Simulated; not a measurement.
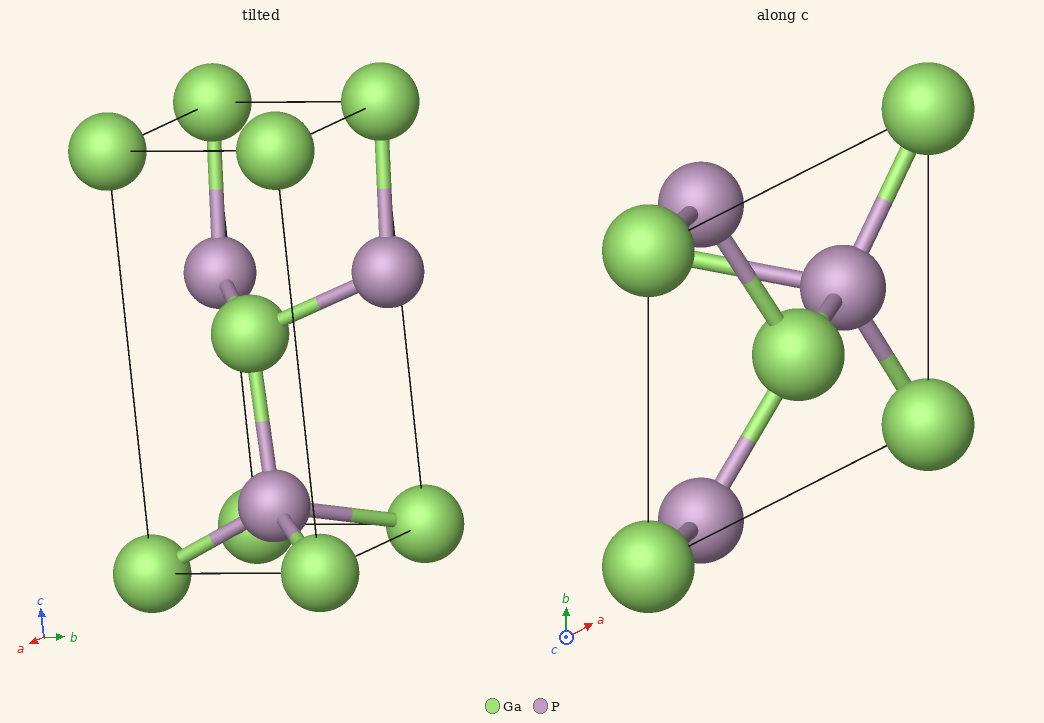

Shown here is a ball-and-stick view of the crystal, taken slightly off an axis and along the c axis. The wireframe shows the unit cell. Cell: a = 3.76 Å, b = 3.81 Å, c = 6.40 Å, α = 74.01°, β = 75.48°, γ = 60.63°.

The geometry is that of a known structure type with the cell strained and the atoms shaken on purpose, without relaxation. It was run through an electronic-structure code as a DFT input.

In words:

Answer. The formula is GaP. Apart from translations it has no symmetry (space group P1). It is a distorted form of a face-centred cubic structure, space group F-43m (No. 216) within 0.60 Å: zinc blende (sphalerite type). Content of the cell: 2 Ga, 2 P (Z = 2). Each Ga is bonded to four P in a distorted tetrahedral arrangement at about 2.2 to 2.5 Å. P bonds to four Ga in a distorted tetrahedral arrangement at about 2.2 to 2.5 Å. The bonds build a three-dimensional framework.

Theory: DFT, PAW plane waves, BLYP. Numerical settings: 420 eV cutoff, k-points about 0.34 Å⁻¹ apart, Gaussian smearing of 0.067 eV, no spin polarisation.

Does it come out as a metal, or with a gap?

Answer. A semiconductor at this level, with a gap of 1.27 eV on the k-mesh.

List the Bader charges.

Answer. Ga +0.82 e; P -0.82 e.

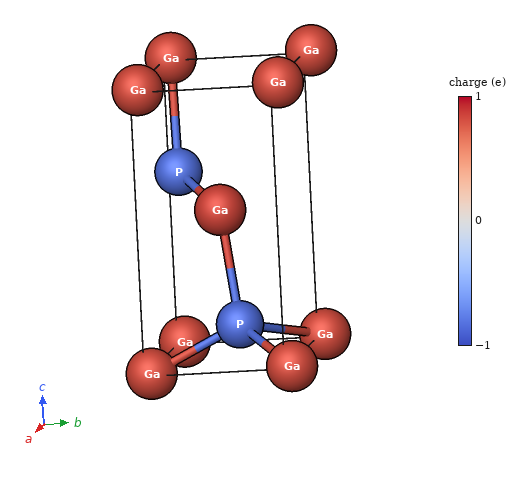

The atoms coloured by those charges. The run's cell of 4 atoms is drawn in a reduced setting, so axes and origin can differ from the first picture.

Is this the optimised geometry for these settings?

Answer. No. The largest force is 2.38 eV/Å. The pressure is 13.7 GPa, so the cell would expand.

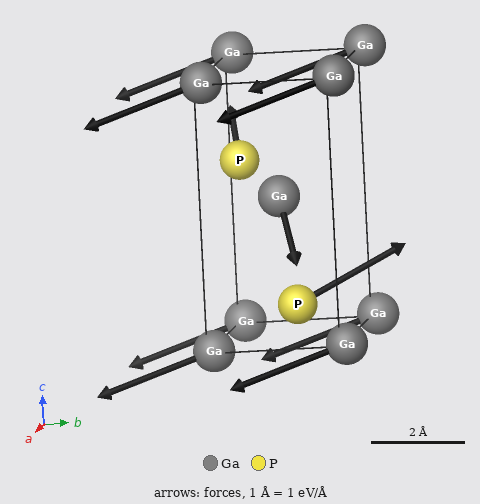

The forces as arrows. The run's cell of 4 atoms is drawn in a reduced setting, so axes and origin can differ from the first picture.

Cost: the run behind this (4 atoms in its input) took 57 s on 2 threads (processor not recorded). The program was a development build.
